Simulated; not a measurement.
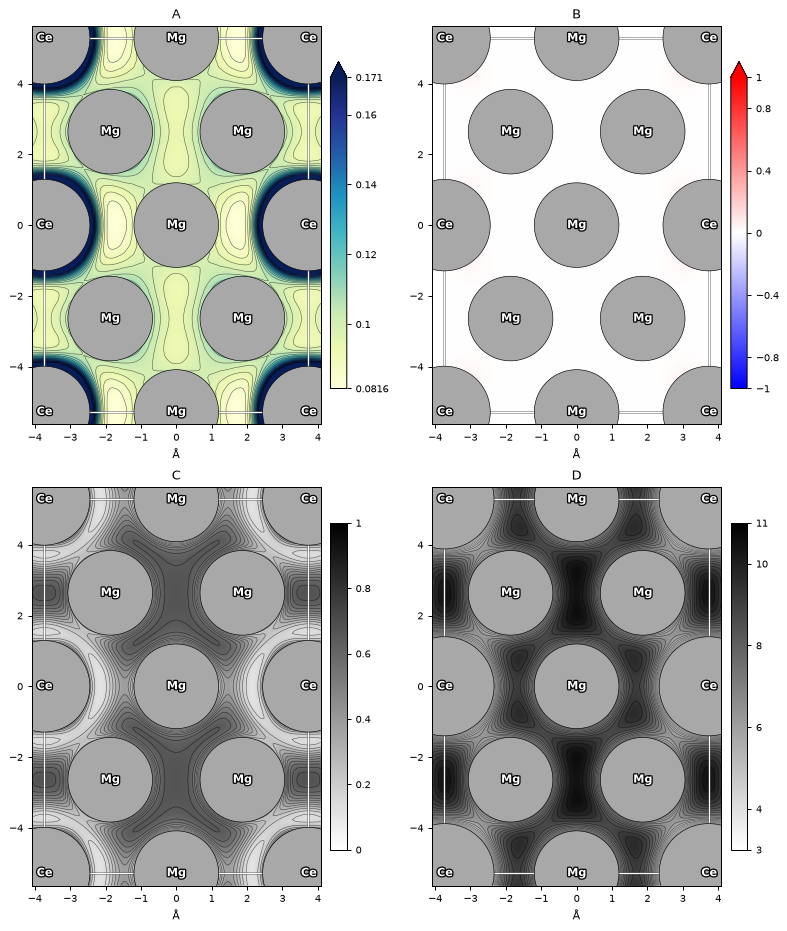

CeMg3: 4 fields on the (011) plane of the conventional cell, with unlabelled colour scales. Grey discs cover the atomic cores.

Space group Fm-3m; started from the BiF3 prototype; the SCF solution may not be the lowest one; Hubbard U of 5 eV on Ce f only; spin-polarised.

Level of theory: DFT PBE+U, scalar-relativistic, plane waves, PAW.

> Match the panels to the quantities (electron localisation function, electrostatic potential energy of an electron, spin density and valence pseudo-density).

Panel A: valence pseudo-density. Panel B: spin density (confined to the magnetic sites and close to zero elsewhere). Panel C: electron localisation function. Panel D: electrostatic potential energy of an electron (low next to the atoms, rising into the space between them). From the grid: Mg–Mg (3.23 Å): ρ at the midpoint is about 0.1 e/Å³; the ELF peaks at about 0.65 between the atoms. Ce–Mg (3.23 Å): the density is about 0.12 e/Å³ at the midpoint, with its minimum of 0.1 e/Å³ about 1.9 Å from Ce; the ELF is about 0.15 at the midpoint (no localised pair shows between them).

Run time: the run behind this (4 atoms in its input, 3 SCF iterations) took 37 s (wall time) on 2 threads of Arm Neoverse V2, with a peak memory of 0.81 GiB. The command was `dft run input.yaml --threads 2 --pin off --max-ram 2662MiB --backend cpu --events-out ev --progress --plain --runs-dir out`. The host was shared with other jobs. The program was a development build.
